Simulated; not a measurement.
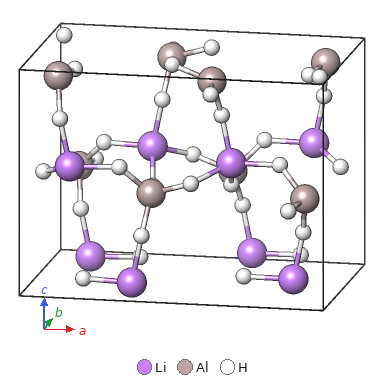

System: LiAlH₄, space group Aea2 (No. 41) (cell built by us, not taken from a database). The picture shows the conventional cell.

Structure:
```cif
data_structure
_symmetry_space_group_name_H-M 'P 1'
_symmetry_Int_Tables_number 1
_cell_length_a 11.3287
_cell_length_b 5.6379
_cell_length_c 5.6379
_cell_angle_alpha 82.427
_cell_angle_beta 90.000
_cell_angle_gamma 90.000
_cell_volume 356.95
loop_
_atom_site_label
_atom_site_type_symbol
_atom_site_fract_x
_atom_site_fract_y
_atom_site_fract_z
_atom_site_occupancy
Li1 Li 0.14800 0.69008 0.41881 1
Li2 Li 0.85200 0.41881 0.69008 1
Li3 Li 0.64800 0.91881 0.19008 1
Li4 Li 0.35200 0.19008 0.91881 1
Al1 Al 0.59731 0.20285 0.66213 1
Al2 Al 0.40269 0.66213 0.20285 1
Al3 Al 0.09731 0.16213 0.70285 1
Al4 Al 0.90269 0.70285 0.16213 1
H1 H 0.30923 0.70729 0.41153 1
H2 H 0.12220 0.36528 0.47487 1
H3 H 0.11596 0.89537 0.63165 1
H4 H 0.03795 0.79535 0.18553 1
H5 H 0.69077 0.41153 0.70729 1
H6 H 0.96205 0.18553 0.79535 1
H7 H 0.88404 0.63165 0.89537 1
H8 H 0.87780 0.47487 0.36528 1
H9 H 0.61596 0.13165 0.39537 1
H10 H 0.62220 0.97487 0.86528 1
H11 H 0.53795 0.68553 0.29535 1
H12 H 0.80923 0.91153 0.20729 1
H13 H 0.46205 0.29535 0.68553 1
H14 H 0.37780 0.86528 0.97487 1
H15 H 0.38404 0.39537 0.13165 1
H16 H 0.19077 0.20729 0.91153 1
```

Calculation: infrared-active and silent optical phonons at the zone centre of an insulator with atoms at rest in the given cell, intensity summed over the level, zero macroscopic field, imaginary frequencies are negative; PAW. Level: PBE, no spin polarisation.

wave cutoff 420 eV; k mesh 2×4×4; occupations fixed; pressure 0 GPa.

Describe the result: the infrared spectrum of the zone-centre phonons.

The strongest infrared line is at 1749.5 cm⁻¹, followed by 1794.2 (59 % of it), 655.6 (58 % of it) and 1753.2 (56 % of it).

| frequency (cm⁻¹) | infrared ((D/Å)²/amu) |
| --- | --- |
| 55.4 | 0.011 |
| 64.4 | 0.096 |
| 65.8 | 0.097 |
| 66.0 | 0 |
| 93.7 | 0 |
| 94.1 | 0 |
| 95.1 | 0.224 |
| 113.2 | 0.339 |
| 115.9 | 0.14 |
| 126.1 | 0 |
| 183.3 | 0.019 |
| 190.3 | 0 |
| 190.4 | 0.147 |
| 210.8 | 3.99 |
| 221.9 | 10.6 |
| 230.2 | 0.002 |
| 252.6 | 0 |
| 284.9 | 1.19 |
| 291.3 | 0.707 |
| 305.1 | 4.07 |
| 307.6 | 4.82 |
| 318.1 | 0 |
| 335.2 | 0.2 |
| 361.3 | 2.06 |
| 366.5 | 0 |
| 382.5 | 0 |
| 388.4 | 4.41 |
| 397.5 | 0.379 |
| 411.4 | 0.08 |
| 412.6 | 0.909 |
| 462.3 | 1.13 |
| 468.3 | 0 |
| 498.9 | 0.632 |
| 655.6 | 52.4 |
| 675.0 | 4.34 |
| 678.2 | 0 |
| 697.2 | 48.5 |
| 729.3 | 7.13 |
| 730.0 | 1.21 |
| 732.3 | 1.06 |
| 755.5 | 0 |
| 785.0 | 48.6 |
| 787.1 | 0.952 |
| 791.6 | 0 |
| 795.3 | 6.9 |
| 798.7 | 2 |
| 800.1 | 28.1 |
| 806.6 | 12.4 |
| 817.8 | 1.09 |
| 830.3 | 6.63 |
| 846.8 | 0 |
| 883.0 | 0.19 |
| 895.2 | 0 |
| 1739.8 | 12.8 |
| 1740.3 | 0 |
| 1749.5 | 91 |
| 1753.2 | 51.2 |
| 1758.7 | 11.9 |
| 1778.1 | 0.108 |
| 1786.1 | 0 |
(the first 60 of 69 rows)

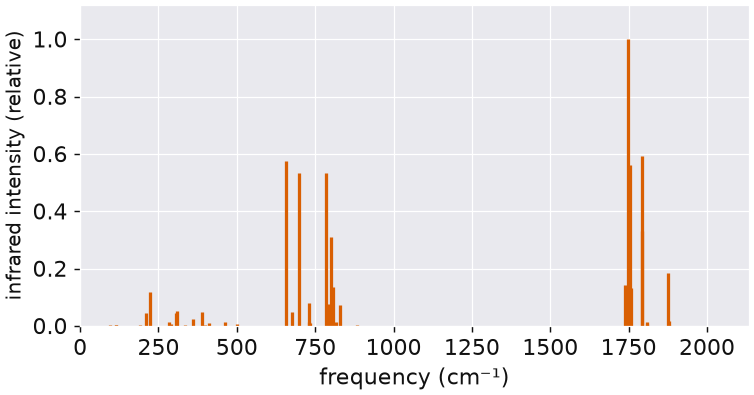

The spectrum is scaled to its strongest line. These are zero-field (TO) frequencies; inactive modes don't show.

The PBE phonon run behind this took 9.8 min (wall time) on one thread of Arm Neoverse V1, with a peak memory of 1.4 GiB. Launch command: `dft run input.yaml --threads 1 --pin off --max-ram 2560MiB --backend cpu --events-out ev --progress --plain --runs-dir out`. The host was shared with other jobs. The program was a development build.
